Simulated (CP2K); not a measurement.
**Run report: MgO2, geometry relaxation (part 3 of 4)**

Continued. System: MgO2 (I4/mcm, 6 atoms in the cell). Method: DFT, PBE, Gaussian and plane waves, basis SZV-MOLOPT-SR-GTH, GTH potentials (CP2K 2026.2); 5×5×5 k-mesh. The structure was built on a prototype by a generator; it need not be a known phase. The geometry comes from this level: r2SCAN.

Geometry of the input (Å; fractional positions):
```
4.1021  0.0000  0.0000
-0.5752  4.0615  0.0000
-1.7634  -2.0308  3.0973
Mg 0.2500  0.2500  0.0000
Mg 0.7500  0.7500  0.0000
O  0.1198  0.6198  0.7396
O  0.6198  0.8802  0.5000
O  0.8802  0.3802  0.2604
O  0.3802  0.1198  0.5000
```

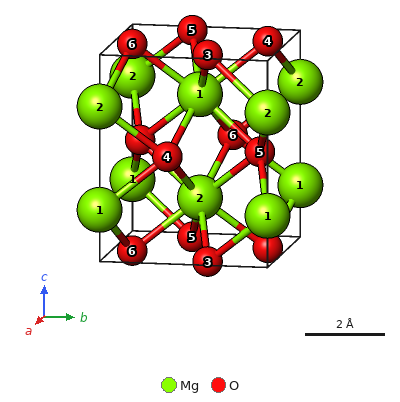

Fig. 1: The starting structure (ball-and-stick view of the cell 2 times as large as that of the calculation, set on its symmetry axes, seen slightly off an axis; atoms are numbered from 1 in the order of the input).

What the program printed, continued:
```
 FORCES| Atomic forces [hartree/bohr]
 FORCES|   Atom     x               y               z               |f|
 FORCES|      1 -3.26616785E-04  1.57806064E-04  1.17233084E-04   3.81214997E-04
 FORCES|      2  3.26615171E-04 -1.57804985E-04 -1.17224285E-04   3.81210462E-04
 FORCES|      3 -3.12080044E-03 -1.47304851E-03 -1.58236187E-03   3.79646367E-03
 FORCES|      4  2.38791332E-03 -2.27634014E-03 -1.16435451E-03   3.49851052E-03
 FORCES|      5  3.12079196E-03  1.47304986E-03  1.58228693E-03   3.79642599E-03
 FORCES|      6 -2.38789971E-03  2.27633001E-03  1.16438151E-03   3.49850363E-03
 FORCES| Sum     3.52149833E-09 -7.69915081E-09 -3.91392779E-08
 FORCES| Total atomic force                                       4.00444871E-08

 STRESS| Analytical stress tensor [bar]
 STRESS|                        x                   y                   z
 STRESS|      x        3.47565791728E+04  -2.72498225223E+04  -1.30590691194E+04
 STRESS|      y       -2.72498225223E+04   2.77682813394E+04  -1.06122479251E+04
 STRESS|      z       -1.30590691194E+04  -1.06122479251E+04  -5.26746115974E+04
 STRESS| 1/3 Trace                                             3.28341630493E+03
 STRESS| Determinant                                          -2.79269450169E+13

 STRESS| Eigenvectors and eigenvalues of the analytical stress tensor [bar]
 STRESS|                        1                   2                   3
 STRESS| Eigenvalues  -5.72527984790E+04   8.29441210028E+03   5.88086352935E+04
 STRESS|      x           0.190687728639      0.626577507280      0.755671104064
 STRESS|      y           0.181532068552      0.734011289523     -0.654426111138
 STRESS|      z           0.964719802965     -0.261969567361     -0.026223034590

 SPGR STRESS| Symmetrized stress tensor [GPa]
 SPGR STRESS|                        x                   y                   z
 SPGR STRESS|      x        4.59998260882E-01   6.65991286079E-02   1.67022324507E-02
 SPGR STRESS|      y        6.65991286079E-02   4.75684667508E-01   1.33535566384E-02
 SPGR STRESS|      z        1.67022324507E-02   1.33535566384E-02   4.15842272681E-01
 SPGR STRESS| 1/3 Trace                                             4.50508400357E-01
 SPGR STRESS| Determinant                                           8.89626986514E-02

 SPGR STRESS| Eigenvectors and eigenvalues of the symmetrized stress tensor [GPa]
 SPGR STRESS|                        1                   2                   3
 SPGR STRESS| Eigenvalues   3.99763914811E-01   4.13236449391E-01   5.38524836870E-01
 SPGR STRESS|      x           0.746708968520      0.096099572296      0.658172157217
 SPGR STRESS|      y          -0.607309963221     -0.305087205635      0.733550547359
 SPGR STRESS|      z          -0.271293798131      0.947463281168      0.169449124912

 OPT| **************************************************************************
 OPT| Step number                                                             11
 OPT| Optimization method                                                   BFGS
 OPT| Total energy [hartree]                                     -190.4131729953
 OPT| Internal pressure [bar]                                    4505.0840035737
 OPT| Effective energy change [hartree]                            -0.0002158111
 OPT| Predicted energy change [hartree]                            -0.0000617349
 OPT| Scaling factor                                                0.0000000000
 OPT| Step size                                                     0.0251483002
 OPT| Trust radius                                                  0.4724315332
 OPT| Decrease in energy                                                     YES
 OPT| Used time [s]                                                        7.126
 OPT|
 OPT| Maximum step size                                             0.0251483002
 OPT| Convergence limit for maximum step size                       0.0030000000
 OPT| Maximum step size is converged                                          NO
 OPT|
 OPT| RMS step size                                                 0.0077921136
 OPT| Convergence limit for RMS step size                           0.0015000000
 OPT| RMS step size is converged                                              NO
 OPT|
 OPT| Maximum gradient                                              0.0011660315
 OPT| Convergence limit for maximum gradient                        0.0003000000
 OPT| Maximum gradient is converged                                           NO
 OPT|
 OPT| RMS gradient                                                  0.0005689064
 OPT| Convergence limit for RMS gradient                            0.0003000000
 OPT| RMS gradient is converged                                               NO
 OPT|
 OPT| Pressure deviation [bar]                                   4505.0840035737
 OPT| Pressure tolerance [bar]                                    300.0000000000
 OPT| Pressure is converged                                                   NO
 OPT| **************************************************************************
 OPT| Estimated peak process memory after this step [MiB]                    257

 --------------------------
 OPTIMIZATION STEP:     12
 --------------------------

 CELL| Volume [angstrom^3]:                                            60.425254
 CELL| Vector a [angstrom]:       4.308     0.000     0.000   |a| =     4.307517
 CELL| Vector b [angstrom]:      -0.507     4.278     0.000   |b| =     4.308123
 CELL| Vector c [angstrom]:      -1.764    -2.031     3.279   |c| =     4.241247
 CELL| Angle (b,c), alpha [degree]:                                   115.254227
 CELL| Angle (a,c), beta  [degree]:                                   114.577505
 CELL| Angle (a,b), gamma [degree]:                                    96.754728
 CELL| Numerically orthorhombic:                                              NO
 CELL| Periodicity                                                           XYZ

 Extrapolation method: initial_guess

 Number of electrons:                                                         44
 Number of occupied orbitals:                                                 22
 Number of molecular orbitals:                                                26

 Number of orbital functions:                                                 26
 Number of independent orbital functions:                                     26

 SCF WAVEFUNCTION OPTIMIZATION

  ------------------------------------------------------------------------------
     1 Broy./Diag. 0.30E+00    0.4     1.89017810      -190.9209085416 -1.91E+02
     2 Broy./Diag. 0.30E+00    0.6     0.12316137      -186.6991998283  4.22E+00
     3 Broy./Diag. 0.30E+00    0.6     0.38572377      -189.7936627811 -3.09E+00
     4 Broy./Diag. 0.30E+00    0.6     0.02667747      -190.5539379902 -7.60E-01
     5 Broy./Diag. 0.30E+00    0.6     0.00197947      -190.4349318989  1.19E-01
     6 Broy./Diag. 0.30E+00    0.6     0.00099773      -190.4163413631  1.86E-02
     7 Broy./Diag. 0.30E+00    0.6     0.00077093      -190.4139137561  2.43E-03
     8 Broy./Diag. 0.30E+00    0.6     0.00008787      -190.4138497231  6.40E-05
     9 Broy./Diag. 0.30E+00    0.6     0.00000676      -190.4135852711  2.64E-04
    10 Broy./Diag. 0.30E+00    0.6     0.00002759      -190.4131346406  4.51E-04
    11 Broy./Diag. 0.30E+00    0.6     0.00000058      -190.4131757861 -4.11E-05

  *** SCF run converged in    11 steps ***

  Electronic density on regular grids:        -44.0000324234       -0.0000324234
  Core density on regular grids:               43.9999999994       -0.0000000006
  Total charge density on r-space grids:       -0.0000324240
  Total charge density g-space grids:          -0.0000324240

  Overlap energy of the core charge distribution:               0.00000000000000
  Self energy of the core charge distribution:               -458.79823873174479
  Core Hamiltonian energy:                                    136.85971482393580
  Hartree energy:                                             163.33199420583509
  Exchange-correlation energy:                                -31.80664608409276
  Electronic entropic energy:                                  -0.00000000000000
  Fermi energy:                                                 0.36253362958616

  Total energy:                                              -190.41317578606666
  Total energy (extrapolated to T->0):                       -190.41317578606666

 ENERGY| Total FORCE_EVAL ( QS ) energy [hartree]           -190.413178027930002

 FORCES| Atomic forces [hartree/bohr]
 FORCES|   Atom     x               y               z               |f|
 FORCES|      1 -3.53701119E-04  1.72454126E-04  1.21969036E-04   4.11972514E-04
 FORCES|      2  3.53705718E-04 -1.72458539E-04 -1.21963929E-04   4.11976798E-04
 FORCES|      3 -3.26751583E-03 -1.51676191E-03 -2.38483228E-03   4.32026057E-03
 FORCES|      4  1.56488270E-03 -1.56016676E-03 -1.22659123E-03   2.52735123E-03
 FORCES|      5  3.26753101E-03  1.51674434E-03  2.38478466E-03   4.32023960E-03
 FORCES|      6 -1.56492858E-03  1.56020876E-03  1.22660773E-03   2.52741357E-03
 FORCES| Sum    -2.61069561E-08  2.00040891E-08 -2.60130032E-08
 FORCES| Total atomic force                                       4.19334363E-08

 STRESS| Analytical stress tensor [bar]
 STRESS|                        x                   y                   z
 STRESS|      x        3.04530586570E+04  -2.77771602065E+04  -1.30717373757E+04
 STRESS|      y       -2.77771602065E+04   2.33589954412E+04  -1.04421526664E+04
 STRESS|      z       -1.30717373757E+04  -1.04421526664E+04  -5.35290523992E+04
 STRESS| 1/3 Trace                                             9.43338996437E+01
 STRESS| Determinant                                          -1.16715185679E+13

 STRESS| Eigenvectors and eigenvalues of the analytical stress tensor [bar]
 STRESS|                        1                   2                   3
 STRESS| Eigenvalues  -5.83452268433E+04   3.63776510614E+03   5.49904634360E+04
 STRESS|      x           0.201230338297      0.623258718528      0.755681758896
 STRESS|      y           0.191194749940      0.731633118066     -0.654337487955
 STRESS|      z           0.960703345755     -0.276154938988     -0.028062985021

 SPGR STRESS| Symmetrized stress tensor [GPa]
 SPGR STRESS|                        x                   y                   z
 SPGR STRESS|      x        1.14414822385E-01  -5.83737869606E-02   7.16635170482E-03
 SPGR STRESS|      y       -5.83737869606E-02   1.00448831457E-01   5.67892669557E-03
 SPGR STRESS|      z        7.16635170482E-03   5.67892669557E-03   1.72316743319E-01
 SPGR STRESS| 1/3 Trace                                             1.29060132387E-01
 SPGR STRESS| Determinant                                           1.37963889390E-03

 SPGR STRESS| Eigenvectors and eigenvalues of the symmetrized stress tensor [GPa]
 SPGR STRESS|                        1                   2                   3
 SPGR STRESS| Eigenvalues   4.79896066054E-02   1.65867632673E-01   1.73323157883E-01
 SPGR STRESS|      x           0.662776951510      0.718854349416      0.209702496106
 SPGR STRESS|      y           0.745323423397     -0.660308209640     -0.092119828581
 SPGR STRESS|      z          -0.072247540318     -0.217351081453      0.973416046873

 OPT| **************************************************************************
 OPT| Step number                                                             12
 OPT| Optimization method                                                   BFGS
 OPT| Total energy [hartree]                                     -190.4131780279
 OPT| Internal pressure [bar]                                    1290.6013238711
 OPT| Effective energy change [hartree]                            -0.0000050326
 OPT| Predicted energy change [hartree]                            -0.0000146390
 OPT| Scaling factor                                                0.0000000000
 OPT| Step size                                                     0.0107921284
 OPT| Trust radius                                                  0.4724315332
 OPT| Decrease in energy                                                     YES
 OPT| Used time [s]                                                        7.100
 OPT|
 OPT| Maximum step size                                             0.0107921284
 OPT| Convergence limit for maximum step size                       0.0030000000
 OPT| Maximum step size is converged                                          NO
 OPT|
 OPT| RMS step size                                                 0.0035386163
 OPT| Convergence limit for RMS step size                           0.0015000000
 OPT| RMS step size is converged                                              NO
 OPT|
 OPT| Maximum gradient                                              0.0003854408
 OPT| Convergence limit for maximum gradient                        0.0003000000
 OPT| Maximum gradient is converged                                           NO
 OPT|
 OPT| RMS gradient                                                  0.0001421358
 OPT| Convergence limit for RMS gradient                            0.0003000000
 OPT| RMS gradient is converged                                              YES
 OPT|
 OPT| Pressure deviation [bar]                                   1290.6013238711
 OPT| Pressure tolerance [bar]                                    300.0000000000
 OPT| Pressure is converged                                                   NO
 OPT| **************************************************************************
 OPT| Estimated peak process memory after this step [MiB]                    257

 --------------------------
 OPTIMIZATION STEP:     13
 --------------------------

 CELL| Volume [angstrom^3]:                                            60.483012
 CELL| Vector a [angstrom]:       4.309     0.000     0.000   |a| =     4.308648
 CELL| Vector b [angstrom]:      -0.507     4.279     0.000   |b| =     4.309258
 CELL| Vector c [angstrom]:      -1.764    -2.031     3.280   |c| =     4.242306
 CELL| Angle (b,c), alpha [degree]:                                   115.248866
 CELL| Angle (a,c), beta  [degree]:                                   114.570710
 CELL| Angle (a,b), gamma [degree]:                                    96.751668
 CELL| Numerically orthorhombic:                                              NO
 CELL| Periodicity                                                           XYZ

 Extrapolation method: initial_guess

 Number of electrons:                                                         44
 Number of occupied orbitals:                                                 22
 Number of molecular orbitals:                                                26

 Number of orbital functions:                                                 26
 Number of independent orbital functions:                                     26

 SCF WAVEFUNCTION OPTIMIZATION

  ------------------------------------------------------------------------------
     1 Broy./Diag. 0.30E+00    0.4     1.89023213      -190.9186105357 -1.91E+02
     2 Broy./Diag. 0.30E+00    0.6     0.12317668      -186.7005545966  4.22E+00
     3 Broy./Diag. 0.30E+00    0.6     0.38576877      -189.7935608284 -3.09E+00
     4 Broy./Diag. 0.30E+00    0.6     0.02674227      -190.5542359603 -7.61E-01
     5 Broy./Diag. 0.30E+00    0.6     0.00197701      -190.4349888193  1.19E-01
     6 Broy./Diag. 0.30E+00    0.6     0.00099802      -190.4163491880  1.86E-02
     7 Broy./Diag. 0.30E+00    0.6     0.00077283      -190.4139058760  2.44E-03
     8 Broy./Diag. 0.30E+00    0.6     0.00008858      -190.4138312036  7.47E-05
     9 Broy./Diag. 0.30E+00    0.6     0.00000674      -190.4135650403  2.66E-04
    10 Broy./Diag. 0.30E+00    0.6     0.00002778      -190.4131133188  4.52E-04
    11 Broy./Diag. 0.30E+00    0.6     0.00000058      -190.4131548971 -4.16E-05

  *** SCF run converged in    11 steps ***

  Electronic density on regular grids:        -44.0000326268       -0.0000326268
  Core density on regular grids:               43.9999999994       -0.0000000006
  Total charge density on r-space grids:       -0.0000326274
  Total charge density g-space grids:          -0.0000326274

  Overlap energy of the core charge distribution:               0.00000000000000
  Self energy of the core charge distribution:               -458.79823873174479
  Core Hamiltonian energy:                                    136.85394204194128
  Hartree energy:                                             163.33625170272782
  Exchange-correlation energy:                                -31.80510991001743
  Electronic entropic energy:                                  -0.00000000000000
  Fermi energy:                                                 0.36178924501322

  Total energy:                                              -190.41315489709314
  Total energy (extrapolated to T->0):                       -190.41315489709314

 ENERGY| Total FORCE_EVAL ( QS ) energy [hartree]           -190.413157165857996

 FORCES| Atomic forces [hartree/bohr]
 FORCES|   Atom     x               y               z               |f|
 FORCES|      1 -3.56037360E-04  1.73231400E-04  1.22875147E-04   4.14572094E-04
 FORCES|      2  3.56044887E-04 -1.73238088E-04 -1.22875587E-04   4.14581484E-04
 FORCES|      3 -3.29025417E-03 -1.53521583E-03 -2.62101266E-03   4.47798700E-03
 FORCES|      4  1.39041878E-03 -1.40582521E-03 -1.22721889E-03   2.32716031E-03
 FORCES|      5  3.29028157E-03  1.53519151E-03  2.62101325E-03   4.47799914E-03
 FORCES|      6 -1.39049184E-03  1.40589009E-03  1.22721856E-03   2.32724298E-03
 FORCES| Sum    -3.81364241E-08  3.38697829E-08 -1.79544949E-10
 FORCES| Total atomic force                                       5.10056984E-08

 STRESS| Analytical stress tensor [bar]
 STRESS|                        x                   y                   z
 STRESS|      x        2.95719124949E+04  -2.74973107379E+04  -1.30800808819E+04
 STRESS|      y       -2.74973107379E+04   2.25451180867E+04  -1.04529233955E+04
 STRESS|      z       -1.30800808819E+04  -1.04529233955E+04  -5.53599476717E+04
 STRESS| 1/3 Trace                                            -1.08097236339E+03
 STRESS| Determinant                                          -9.65831846037E+12

 STRESS| Eigenvectors and eigenvalues of the analytical stress tensor [bar]
 STRESS|                        1                   2                   3
 STRESS| Eigenvalues  -6.00878071511E+04   2.98431149511E+03   5.38605785658E+04
 STRESS|      x           0.197878893718      0.624266100335      0.755735257477
 STRESS|      y           0.187553148877      0.732623585462     -0.654283194321
 STRESS|      z           0.962116292226     -0.271209361928     -0.027887671748
```

The PBE relaxation behind this (6 atoms in its input) needed 1.8 min of wall time on 2 threads of Arm Neoverse V1. Launch command: `cp2k.psmp -i run.inp`. The host was shared with other jobs.
